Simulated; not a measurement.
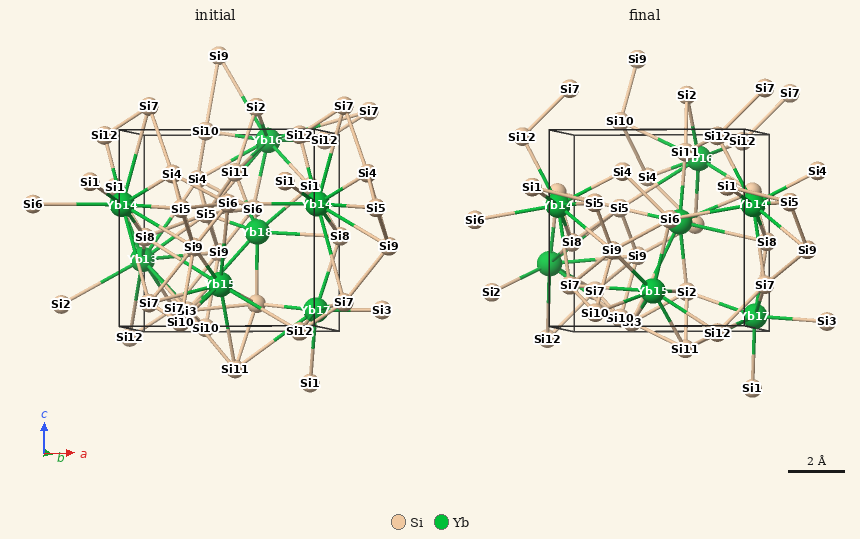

The structure of an amorphous cell of composition YbSi$_{2}$ (coarse preliminary run) before (left) and after (right) a relaxation, at one scale.

Style: ball-and-stick. Shown: the cell of the calculation, from a free direction.

The calculation used DFT PBE, scalar-relativistic, plane waves, PAW.

Input file:
```yaml
crystal:
  lattice:
    - [7.1192729622, 0.0, 0.0]
    - [0.0, 7.1192729622, 0.0]
    - [0.0, 0.0, 7.1192729622]
  atoms:
    - { symbol: Si, position: [0.9005250532, 0.6106602701, 0.7256674529] }
    - { symbol: Si, position: [0.6364074455, 0.5215632497, 0.1274359108] }
    - { symbol: Si, position: [0.2922909526, 0.430334088, 0.0910759297] }
    - { symbol: Si, position: [0.2866158865, 0.8936025976, 0.7717982526] }
    - { symbol: Si, position: [0.3645352329, 0.6334054359, 0.5884416214] }
    - { symbol: Si, position: [0.5707882103, 0.90197333, 0.6214386171] }
    - { symbol: Si, position: [0.1539077108, 0.995033094, 0.1183593398] }
    - { symbol: Si, position: [0.0805236068, 0.3997263316, 0.4653581364] }
    - { symbol: Si, position: [0.3898278151, 0.942371923, 0.4015138576] }
    - { symbol: Si, position: [0.3333973832, 0.8514785262, 0.0156579042] }
    - { symbol: Si, position: [0.5396186402, 0.4269017614, 0.7933925972] }
    - { symbol: Si, position: [0.9109049096, 0.1099290889, 0.9747743402] }
    - { symbol: Yb, position: [0.0298031918, 0.7023421075, 0.3599660369] }
    - { symbol: Yb, position: [0.0055290187, 0.0789678728, 0.6223157487] }
    - { symbol: Yb, position: [0.4907356277, 0.2078574448, 0.2175907936] }
    - { symbol: Yb, position: [0.6503174147, 0.8734604358, 0.9679503606] }
    - { symbol: Yb, position: [0.9552309925, 0.4149752077, 0.0914190053] }
    - { symbol: Yb, position: [0.6527065838, 0.4306624273, 0.490443038] }
basis:
  ecutwfc: 420
kpoints:
  mp_grid: { grid: [1, 1, 1] }
hamiltonian:
  xc: pbe
scf:
  occupations: { method: gaussian, width: 0.1 }
  convergence: { dr2_threshold: 0.0001 }
output:
  forces: true
  stress: false
  eigenvalues: true
relax:
  adjacent_minimum: "off"
  f_tol: 0.3
  max_steps: 10
```

Launched with:
```bash
dft run input.yaml --threads 8 --pin off --max-ram 14336MiB --backend cpu --events-out ev --progress --plain --runs-dir out
```

Q: Describe what moved and what it gained.

A: The relaxation stopped without meeting its thresholds, so the last structure isn't shown to be converged. It used up its limit of 10 steps. Si11 moves most: 1.19 Å along [3 −2 3]. Largest moves by element: Si 1.19 Å, Yb 1.07 Å. The cell doesn't change. Some distances before and after: Si5–Si11 2.417 → 3.852 Å, Si11–Si12 3.708 → 2.405 Å, Yb16–Yb18 4.636 → 3.385 Å, Si3–Yb13 3.303 → 4.539 Å. New near contacts form: Si6–Yb13 (4.02 → 2.98 Å), Si6–Yb18 (3.92 → 2.99 Å). Among the angles between lasting bonds that change: Si6–Si9–Si7 179.6° → 114.7°, Si3–Si11–Yb18 160.7° → 105.0°, Si9–Si6–Yb16 153.4° → 101.5°. The energy falls by 20.948 eV per cell of the calculation in 9 geometry steps. Largest force component: 12 eV/Å at the start, 0.69 eV/Å at the end. Cost: 9.3 s on 8 threads of Arm Neoverse V1, with other jobs on the host, peak memory 0.4 GiB.

Limits of the set-up: the periodic images lie only 7.1 Å apart, so the values are limited by the cell's size; 4f states are treated without a Hubbard U.
